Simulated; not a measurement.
InSe

```
CELL_PARAMETERS angstrom
3.63056 0.00000 0.00000
0.00000 3.63056 0.00000
0.00000 0.00000 3.63056
ATOMIC_POSITIONS crystal
In 0.00000 0.00000 0.00000
Se 0.50000 0.50000 0.50000
```

Space group Pm-3m; started from the caesium chloride_221 prototype, which need not be the ambient phase; computed without spin polarisation.

Computed with an electronic-structure code, DFT PBE, scalar-relativistic, plane waves, PAW.

Question: Predict the valence pseudo-density and electron localisation function between the atoms.

Answer: In–Se (3.14 Å): ρ at the midpoint is about 0.17 e/Å³; the ELF is about 0.30 at the midpoint and 0.20 at its lowest between the atoms.

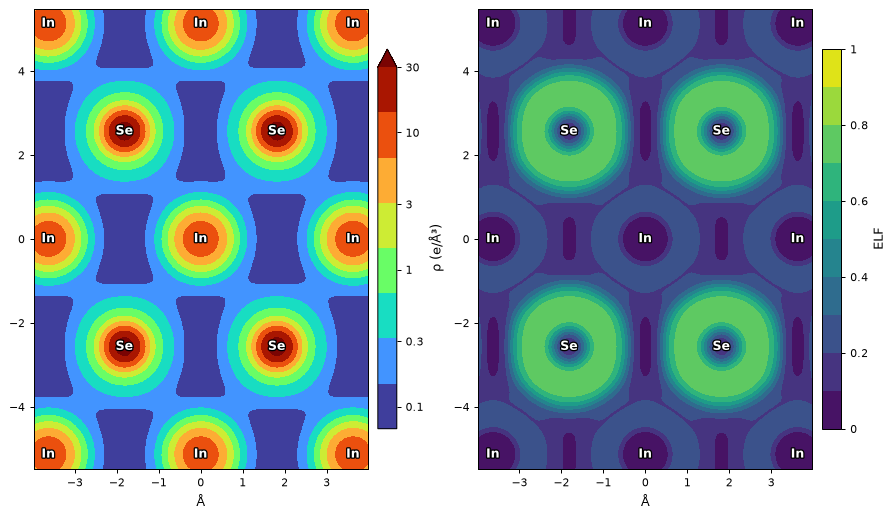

Computed valence pseudo-density and electron localisation function on the (101) plane of the conventional cell, in this order. 

In a PAW calculation such maps are meaningful between the atoms, not at the nuclei.

Run time: the PBE cell relaxation behind this (2 atoms in its input) took 19 s of wall time on one thread of Intel Xeon Platinum 8488C (Sapphire Rapids), with a peak memory of 0.47 GiB. The host was shared with other jobs. The program was a development build.
